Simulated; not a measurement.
System: Ir.

The calculation's input:

```
crystal:
  lattice:
    - [2.5718086364, 0.0, 0.0]
    - [0.0, 2.5718086364, 0.0]
    - [0.0, 0.0, 2.5718086364]
  atoms:
    - { symbol: Ir, position: [0.0, 0.0, 0.0], spin: 1.0 }
hamiltonian:
  xc: pbe
  pseudopotentials:
    kind: paw
    paw:
      Ir: "pseudopotentials/Ir.paw"
basis:
  ecutwfc: 420
  fft_grid_basis: typed
kpoints:
  mp_grid: { grid: [14, 14, 14], shift: [0, 0, 0] }
magnetization:
  spin_polarized: true
scf:
  occupations: { method: fermi_dirac, width: 0.05 }
  lower_state_search: "off"
output:
  stress: true
  write_density: true
  write_potential: true
  elf: true
  volumetric_format: npy
```

Run with:

```sh
dft run input.yaml --threads 2 --pin off --max-ram 6144MiB --backend cpu --events-out ev --progress --plain --runs-dir out
```

Below, planes, directions and counts refer to the conventional cell (a = 2.57 Å, b = 2.57 Å, c = 2.57 Å, α = 90.00°, β = 90.00°, γ = 90.00°).

Space group Pm-3m; set up as Ir, simple cubic; a generated structure, not necessarily the stable one; a base cell at its own volume; the program warned that a starting moment wasn't kept; spin-polarised, but the moments vanished.

The calculation used DFT, PBE, plane waves (420 eV) with PAW, scalar-relativistic.

**What will maps of the valence pseudo-density and electron localisation function show?**

Ir–Ir (2.57 Å): the density is about 0.56 e/Å³ at the midpoint; the ELF is about 0.35 at the midpoint.

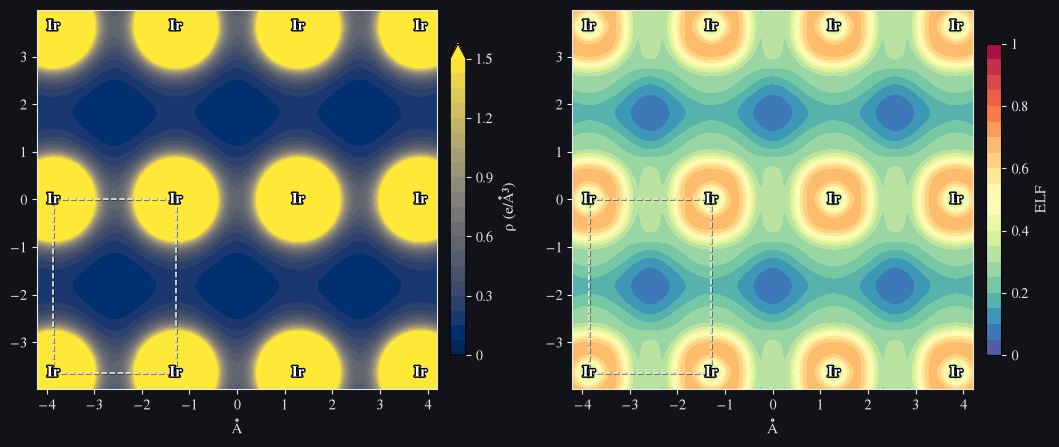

Computed valence pseudo-density and electron localisation function on the (011) plane of the conventional cell, in this order. 

Run time: a run of the PBE equation of state behind this needed 4.9 s of wall time on 2 threads of Arm Neoverse V1, with a peak memory of 0.27 GiB. The host was shared, and the program was a development build.
